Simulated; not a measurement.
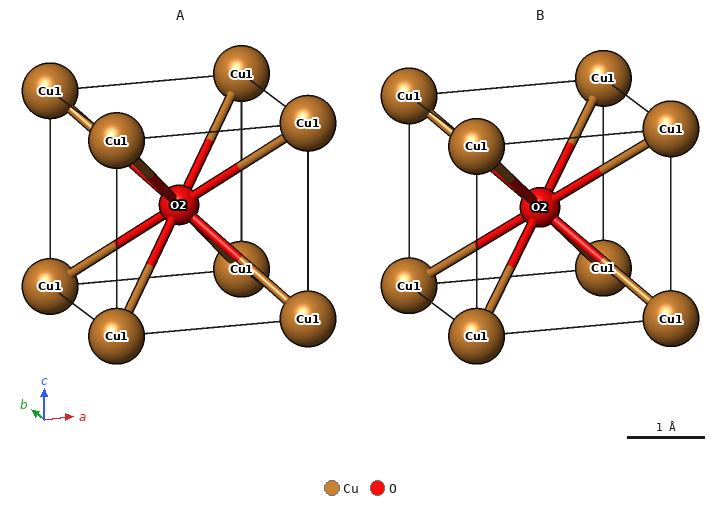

Two geometries of a crystal of CuO (a generated structure, set up in Pm-3m): one is the relaxed structure, the other was perturbed away from it. The picture is a ball-and-stick view of the cell of the calculation, seen slightly off an axis.

The calculation used DFT, PBE, PAW with the program's default frozen-core files, scalar-relativistic. Set-up: plane-wave cutoff 420 eV; k-point mesh 12 × 12 × 12; occupations fermi dirac; smearing width 0.08 eV; no spin polarisation.

### Which is the distorted one, and what does the distortion cost?

Structure B is the perturbed one. The cell is strained by −3.0 % along c and +1.5 % across it (volume 0.0 %), the atoms keeping their fractional coordinates. No relaxation follows. Energy change: +10.4 meV per atom. The pressure goes from 0.0 to 0.3 GPa. The principal stresses (compression positive) are 8.1 GPa along c and −3.6 GPa across it. All forces vanish by symmetry. The space group (tolerance 0.01 Å) goes from Pm-3m (No. 221) to P4/mmm (No. 123).

Timing: of two timed runs behind this (inputs of 2 atoms), the shorter took 3.6 s of wall time and the longer 11 s, on one thread of Arm Neoverse V2. The hosts were shared, so the times are rough. The program was a development build.
